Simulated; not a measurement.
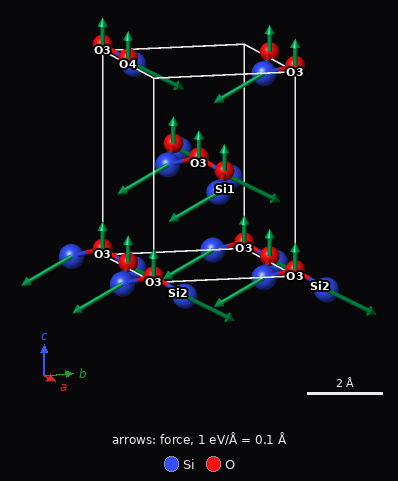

Starting geometry of a crystal of SiO (built on the random type) (coarse preliminary run) with the computed forces as green arrows. A ball-and-stick model of the conventional cell (2 times the calculation's cell), seen slightly off an axis. Lengths and directions refer to the drawn axes.

Case: random cell with space group Ima2 (No. 46).

Computed with DFT PBE, scalar-relativistic, plane waves, PAW.

Input file:
```yaml
crystal:
  lattice:
    - [-2.4711288729, 1.9801134521, 2.7778349912]
    - [2.4711288729, -1.9801134521, 2.7778349912]
    - [2.4711288729, 1.9801134521, -2.7778349912]
  atoms:
    - { symbol: Si, position: [0.83110715, 0.7118430693, 0.6192640807] }
    - { symbol: Si, position: [0.0925789885, 0.2118430693, 0.3807359193] }
    - { symbol: O, position: [0.0303180827, 0.0303180827, 0.0] }
    - { symbol: O, position: [0.0303180827, 0.5303180827, 0.5] }
basis:
  ecutwfc: 420
kpoints:
  mp_grid: { grid: [6, 6, 6] }
hamiltonian:
  xc: pbe
scf:
  occupations: { method: gaussian, width: 0.1 }
  lower_state_search: "off"
output:
  forces: true
  stress: true
  eigenvalues: true
relax:
  adjacent_minimum: "off"
  f_tol: 0.04
  max_steps: 70
  cell: { stress_tol: 0.4 }
```

Run as
```bash
dft run input.yaml --threads 1 --pin off --max-ram 2560MiB --backend cpu --events-out ev --progress --plain --runs-dir out
```

Question: Is this structure relaxed? If not, where do the atoms go?

Answer: It isn't relaxed: the largest force vector, on Si atoms, is 15.87 eV/Å. The final displacements have little in common with the starting forces (cosine between the two patterns −0.03). The largest moves relative to the cell, 0.18 Å, are those of Si1 and Si2. Si2 goes along [0 2 3]. Largest moves by element: Si 0.18 Å, O 0.13 Å. The volume changes by +27.4 %, with a 4.942 → 5.355 Å (+8.3 %), b 3.960 → 6.387 Å (+61.3 %), c 5.556 → 4.050 Å (−27.1 %). Some distances before and after: Si1–Si2 2.679 → 3.296 Å, Si1–Si2 (another image) 2.934 → 2.391 Å, Si1–O3 1.393 → 1.648 Å. New bonds form: Si1–Si2 (2.93 → 2.39 Å). Bond angles that change, for instance: Si1–O4–Si2 148.3° → 178.6°, O3–Si1–O4 125.1° → 108.6°. The space group stays Ima2 (No. 46). After 22 accepted moves (27 points after the start) the energy has fallen by 9.505 eV per cell of the calculation. The largest force component goes from 14 to 0.0031 eV/Å. The pressure goes from 92.20 to 0.05 GPa. The line search rejected the trial step at point 7 of the run, counted from 0. At 4 points the geometry stayed and the basis and grid were re-selected for the new cell (energy shift of 0.394 eV per cell of the calculation at most each time).

Timing: the PBE cell relaxation behind this (4 atoms in its input) took 64 s of wall time on one thread of Intel Xeon 6975P-C (Granite Rapids), with a peak memory of 0.4 GiB. The host was shared, and the program was a development build.
